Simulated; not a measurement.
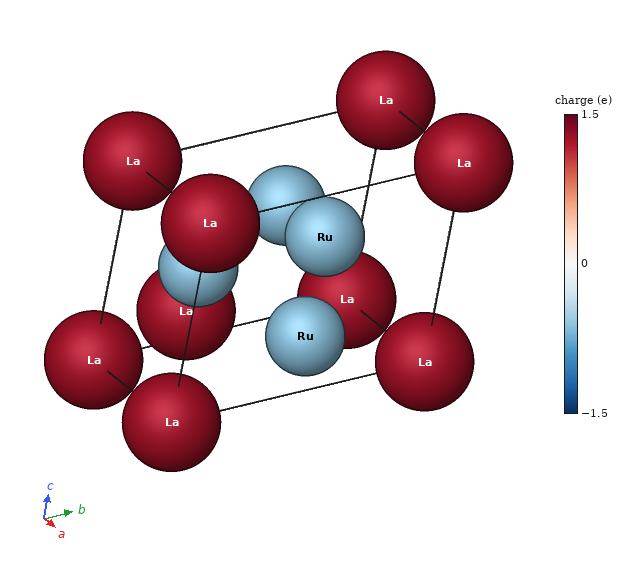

Spheres-only model, viewed slightly off an axis. Lines trace the edges of the simulation cell. The atoms of this LaRu₂ cell are coloured by their Bader charge.

Setup: unnamed code, DFT, PAW plane waves, r2SCAN; wavefunction cutoff 500 eV, the zone sampled with 8×8×8 points, Fermi-Dirac smearing of 0.1 eV, no spin polarisation.

Give the charges by element.

Answer. Most positive: La; most negative: Ru. Charges: about La +1.3 e; Ru -0.6 e.

The structure is a generated cell, made by putting these elements into a known structure type (the compound may or may not exist in this form); no relaxation was done. An electronic-structure calculation with the program was run on it.

At this level of theory the cell isn't at rest (compressed, at 8 GPa), so its distances can differ from those at equilibrium, the more so the softer the solid.

Run time: the run behind this (6 atoms in its input) took 56 s of wall time on one thread (processor not recorded). The program was a development build.
